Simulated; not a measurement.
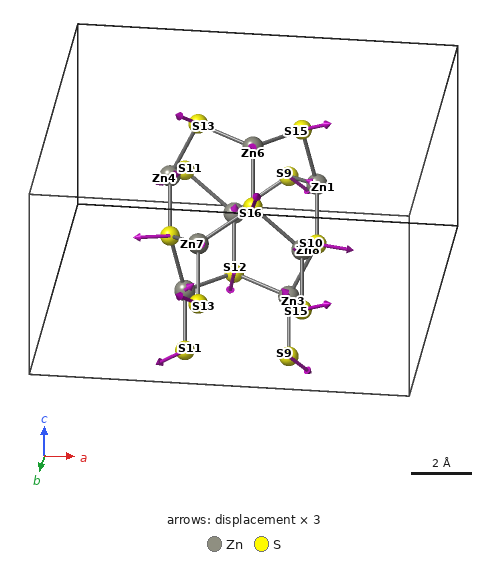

A relaxation of a wire of composition ZnS. The starting structure is drawn; purple arrows show the displacements (the part carried along by the change of the cell is left out), 3 times their true length.

Style: ball-and-stick. Shown: the cell of the calculation, with the vacuum cut short, from a free direction.

Case: (4,0) tube.

The calculation used DFT PBE, scalar-relativistic, plane waves, PAW.

The input:
```yaml
crystal:
  lattice:
    - [13.4, 0.0, 0.0]
    - [0.0, 13.7, 0.0]
    - [0.0, 0.0, 6.7308988119]
  atoms:
    - { symbol: Zn, position: [0.6846238312, 0.5, 0.6666666667] }
    - { symbol: Zn, position: [0.5, 0.6805809736, 0.6666666667] }
    - { symbol: Zn, position: [0.630548763, 0.627690031, 0.1666666667] }
    - { symbol: Zn, position: [0.3153761688, 0.5, 0.6666666667] }
    - { symbol: Zn, position: [0.369451237, 0.627690031, 0.1666666667] }
    - { symbol: Zn, position: [0.5, 0.3194190264, 0.6666666667] }
    - { symbol: Zn, position: [0.369451237, 0.372309969, 0.1666666667] }
    - { symbol: Zn, position: [0.630548763, 0.372309969, 0.1666666667] }
    - { symbol: S, position: [0.630548763, 0.627690031, 0.8333333333] }
    - { symbol: S, position: [0.6846238312, 0.5, 0.3333333333] }
    - { symbol: S, position: [0.369451237, 0.627690031, 0.8333333333] }
    - { symbol: S, position: [0.5, 0.6805809736, 0.3333333333] }
    - { symbol: S, position: [0.369451237, 0.372309969, 0.8333333333] }
    - { symbol: S, position: [0.3153761688, 0.5, 0.3333333333] }
    - { symbol: S, position: [0.630548763, 0.372309969, 0.8333333333] }
    - { symbol: S, position: [0.5, 0.3194190264, 0.3333333333] }
basis:
  ecutwfc: 420
kpoints:
  mp_grid: { grid: [1, 1, 7] }
hamiltonian:
  xc: pbe
scf:
  occupations: { method: gaussian, width: 0.05 }
output:
  forces: true
  stress: true
  eigenvalues: true
  populations: true
  write_density: true
  write_potential: true
  elf: true
  volumetric_format: npy
relax:
  adjacent_minimum: "off"
  f_tol: 0.02
  max_steps: 45
  cell: { fix: [a, b, alpha, beta, gamma], stress_tol: 0.03 }
```

Launched with:
```bash
dft run input.yaml --threads 4 --pin off --max-ram 11264MiB --backend cpu --events-out ev --progress --plain --runs-dir out
```

Q: Which element moves most?

A: Sulfur: up to 0.42 Å, against 0.14 Å for zinc.

Q: What did the optimiser do to the structure, and how much energy did it gain?

A: The largest moves relative to the structure's centre, 0.42 Å, are those of 8 atoms (S9, S10, S11, S12 and others). By element the largest moves are S 0.42 Å, Zn 0.14 Å. Along the periodic axis the drawn cell goes c 6.731 → 6.347 Å (−5.7 %). Among the contacts that change: Zn1–S15 2.201 → 2.278 Å, Zn1–S10 2.244 → 2.282 Å. Bond angles that change, for instance: S10–Zn8–S16 105.3° → 127.7°, Zn1–S10–Zn3 120.6° → 106.1°, Zn3–S10–Zn8 105.3° → 93.2°. The energy falls by 3.382 eV per cell of the calculation in 4 accepted moves (5 points after the start). Largest force component: 1.7 eV/Å at the start, 0.011 eV/Å at the end. The SCF was repeated once at an unchanged geometry on a basis and grid sized afresh for the cell, which shifted the energy by 6.6 meV per cell of the calculation at most.

Cost: a run of the PBE cell relaxation behind this (16 atoms in its input) took 44 s of wall time on 4 threads of AMD EPYC 9R45 (Zen 5), with a peak memory of 2.2 GiB. The host was shared, so the time is rough. The program was a development build.
